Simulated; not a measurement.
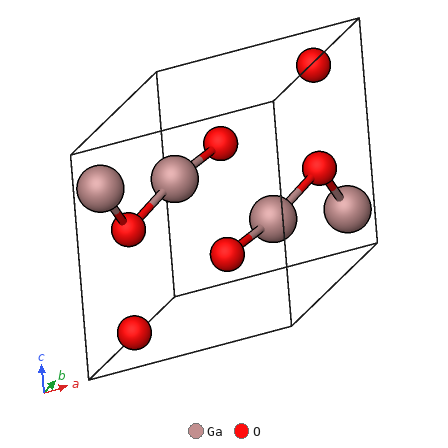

System: Ga₂O₃, space group C2/m (No. 12) (cell built by us, not taken from a database). The picture shows the cell.

Structure:
```
CELL_PARAMETERS angstrom
6.13913 -1.52369 0.00288
6.13913 1.52369 0.00288
-1.38124 0.00000 5.64424
ATOMIC_POSITIONS crystal
Ga 0.34123 0.34123 0.68556
Ga 0.65877 0.65877 0.31444
Ga 0.90954 0.90954 0.20477
Ga 0.09046 0.09046 0.79523
O 0.50371 0.50371 0.74399
O 0.49629 0.49629 0.25601
O 0.82675 0.82675 0.43721
O 0.17325 0.17325 0.56279
O 0.16523 0.16523 0.10950
O 0.83477 0.83477 0.89050
```

Computed with an electronic-structure code: Born effective charges by linear response at the zone centre, in units of the proton charge, Cartesian axes of the given cell; DFT, PBEsol, plane waves, PAW. Level: PBEsol, no spin polarisation.

periodic directions 3; potentials PAW; wave cutoff 420 eV; k mesh 6×6×4.

Describe the result: the mean Born effective charge of each atom. The cases: Ga 1; Ga 2; Ga 3; Ga 4; O 1; O 2; O 3; O 4; O 5; O 6.

Ga 1 and Ga 2 share the largest size, 3.27 e, and the charges add up to 0.00 e. O 5 and O 6 are equally anisotropic; for O 5: its diagonal components run from −2.51 to −1.45 e.

```tsv
atom	mean Born effective charge (e)	Born charge xx (e)	Born charge zz (e)
Ga 1	3.27	3.243	3.127
Ga 2	3.27	3.243	3.127
Ga 3	2.90	2.746	3.070
Ga 4	2.90	2.746	3.070
O 1	-1.98	-2.297	-1.379
O 2	-1.98	-2.297	-1.379
O 3	-2.17	-2.247	-2.307
O 4	-2.17	-2.247	-2.307
O 5	-2.02	-1.445	-2.511
O 6	-2.02	-1.445	-2.511
```

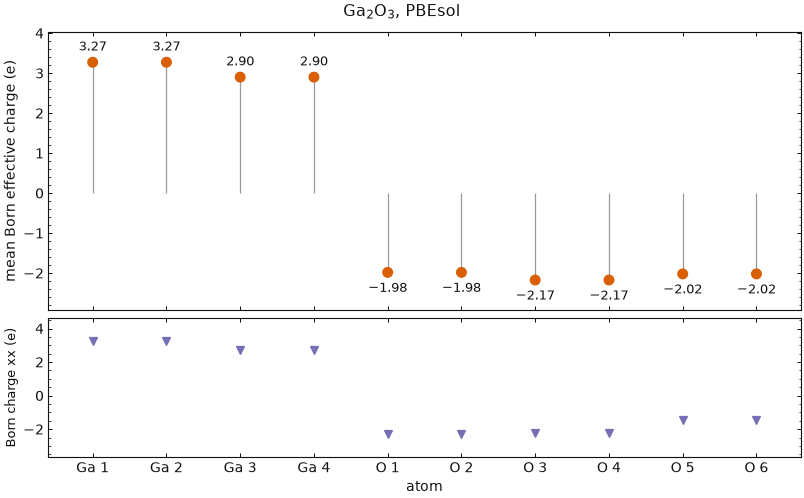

Limits of the calculation: empty bands loosely converged; response not fully shown to be converged on the k mesh; reference bands not vouched for.

Run time: the PBEsol phonon run behind this needed 4.6 min of wall time on one NVIDIA H100 GPU, with 2 threads of AMD EPYC 7R13 (Zen 3). The host was shared with other jobs. The program was a development build.
